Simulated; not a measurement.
System K2RuO4 (space group I4/mmm, No. 139); source of the atomic positions: coordinates from a relaxation with DFT, PAW plane waves, r2scan; the starting structure was generated, so it need not be a known form of this composition.

```cif
data_structure
_symmetry_space_group_name_H-M 'I4/mmm'
_symmetry_Int_Tables_number 139
_cell_length_a 3.8754
_cell_length_b 3.8754
_cell_length_c 13.2636
_cell_angle_alpha 90.000
_cell_angle_beta 90.000
_cell_angle_gamma 90.000
_cell_volume 199.20
loop_
_atom_site_label
_atom_site_type_symbol
_atom_site_symmetry_multiplicity
_atom_site_Wyckoff_symbol
_atom_site_fract_x
_atom_site_fract_y
_atom_site_fract_z
_atom_site_occupancy
K1 K 4 e 0.00000 0.00000 0.34840 1
Ru1 Ru 2 a 0.00000 0.00000 0.00000 1
O1 O 4 c 0.00000 0.50000 0.00000 1
O2 O 4 e 0.00000 0.00000 0.13958 1
```

Describe how the polyhedra about Ru are linked (bonds: O–Ru below 2.2 Å).

Ru: RuO6 octahedron, sharing corners with four neighbours.

They form layers of corner-sharing octahedra parallel to (001). Their corner atoms also have K as close neighbours (those links are not drawn).

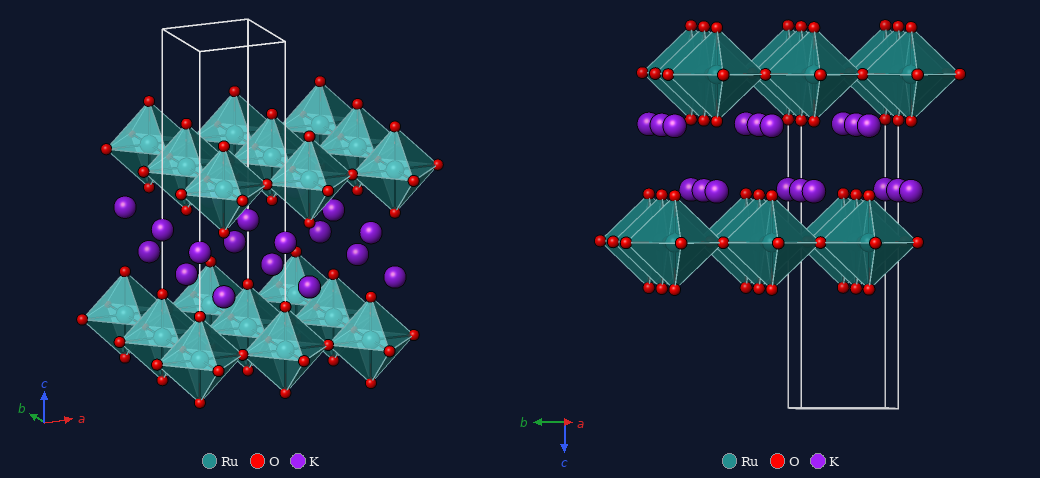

Polyhedra are drawn about Ru (bonds: O–Ru below 2.2 Å); other atoms are plain spheres. Two views of the same piece.

Cost: the run behind this (7 atoms in its input) took 90 s (wall time) on 2 threads (processor not recorded). The command was `dft run input.yaml --threads 2 --pin off --max-ram 3584MiB --backend cpu --events-out ev --progress --plain --runs-dir out`. The program was a development build.
